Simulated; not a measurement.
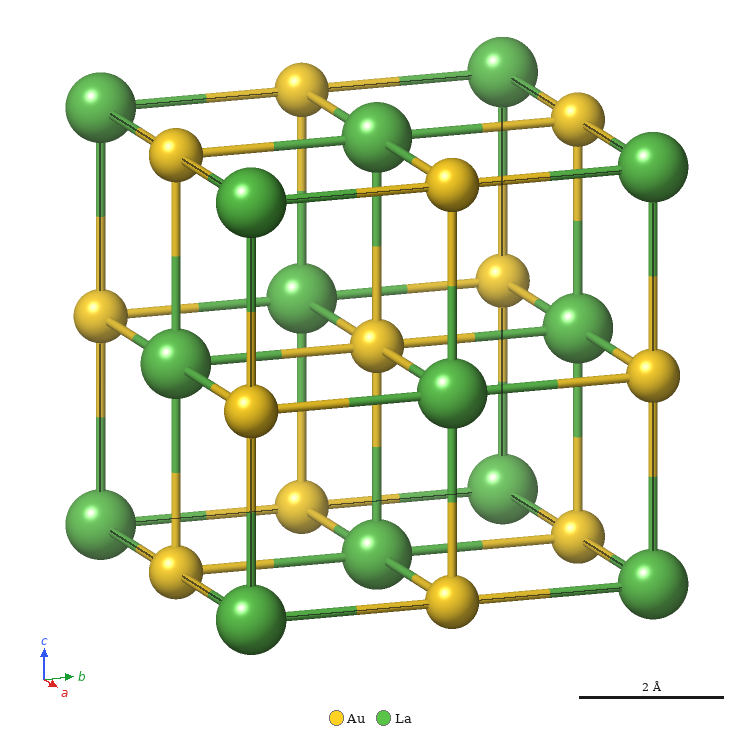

Structure drawing (ball-and-stick), viewed slightly off an axis. The wireframe shows the conventional unit cell. Cell: a = 5.97 Å, b = 5.97 Å, c = 5.97 Å, α = 90.00°, β = 90.00°, γ = 90.00°.

Origin: a generated cell, made by putting these elements into a known structure type (the compound may or may not exist in this form); unrelaxed. It went into a calculation with the program.

### What is this?

Chemical formula LaAu. Space group Fm-3m (No. 225), lattice face-centred cubic. In terms of structure types, this is rock salt (NaCl type). The cell comprises 4 formula units: 4 La, 4 Au. Each Au has six La in an octahedral arrangement at about 3.0 Å. La is coordinated by six Au in an octahedral arrangement at about 3.0 Å. The bonds build a three-dimensional framework.

All computed values are from DFT, PAW plane waves, LDA, spin-orbit. Settings: wavefunction cutoff 420 eV, k-points about 0.18 Å⁻¹ apart, Fermi-Dirac smearing of 0.1 eV, no moments seeded, so the run stays non-magnetic, spinor wavefunctions.

### Metal or not?

A metal: bands cross the Fermi level.

### What charge does Bader's analysis assign to each element?

La +1.41 e; Au -1.41 e.

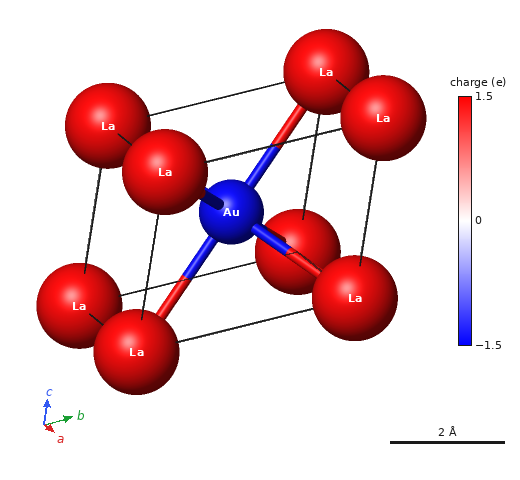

The atoms coloured by those charges. The run's cell of 2 atoms is drawn, so axes and origin can differ from the first picture.

### Do the forces and the stress vanish for this geometry?

No. All forces vanish to within 0.01 eV/Å. The pressure is 3.6 GPa, so the cell would expand.

Cost: the run behind this (2 atoms in its input) took 29 s (wall time) on 2 threads (processor not recorded). The program was a development build.
